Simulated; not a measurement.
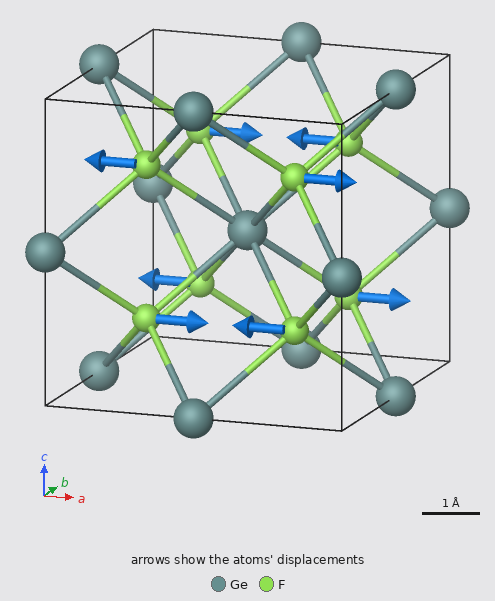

One vibrational mode of crystalline GeF$_{2}$ (a generated structure) at the zone centre. Displacements are drawn as blue arrows; their common scale and sign are arbitrary. Style: ball-and-stick. Shown: the conventional cell (4 times the calculation's cell), slightly off an axis. Lengths and directions refer to the drawn axes.

All numbers below come from an electronic-structure code, DFT PBE, scalar-relativistic, plane waves, PAW.

The input:
```yaml
crystal:
  lattice:
    - [1.9587734604, 1.1308983846, 3.1998076979]
    - [-1.9587734604, 1.1308983846, 3.1998076979]
    - [0.0, -2.2617967692, 3.1998076979]
  atoms:
    - { symbol: Ge, position: [0.5, 0.5, 0.5] }
    - { symbol: F, position: [0.249999859, 0.249999859, 0.249999859] }
    - { symbol: F, position: [0.750000141, 0.750000141, 0.750000141] }
basis:
  ecutwfc: 420
kpoints:
  mp_grid: { grid: [6, 6, 6] }
hamiltonian:
  xc: pbe
scf:
  occupations: { method: fixed }
output:
  eigenvalues: true
phonons:
  method: dfpt
  dielectric: true
  rigid_motions: translations
  eigenvectors: true
  qmesh: [2, 2, 2]
  temperatures: { t_max: 1000, t_step: 100 }
  qpath:
    path:
      - [[0.0, 0.0, 0.0], [0.5, 0.5, 0.5], [0.75005958, 0.24994042, 0.5]]
      - [[0.5, -0.24994042, 0.24994042], [0.5, 0.0, 0.0], [0.0, 0.0, 0.0], [0.37497021, -0.37497021, 0.0]]
      - [[0.62502979, 0.0, 0.37497021], [0.5, 0.0, 0.5], [0.0, 0.0, 0.0]]
    npoints: 8
```

Run as
```bash
dft run input.yaml --threads 1 --pin off --max-ram 2560MiB --backend cpu --events-out ev --progress --plain --runs-dir out
```

Frequencies are those without the non-analytic (LO–TO) term.

### Describe the mode and give its frequency.

This is the T₂g mode (triply degenerate; one member of the set is drawn) at 7.53 THz, the highest optical level (1 lower level is imaginary, so the structure is unstable), Raman-active by symmetry. The Ge atoms stay at rest; atoms of one kind move against one another, with no net shift of their sublattice.

A run of the PBE phonon calculation behind this took 2.2 min on one thread of Intel Xeon Platinum 8259CL (Skylake/Cascade Lake), with a peak memory of 0.66 GiB. The host was shared, so the time is rough. The program was a development build.
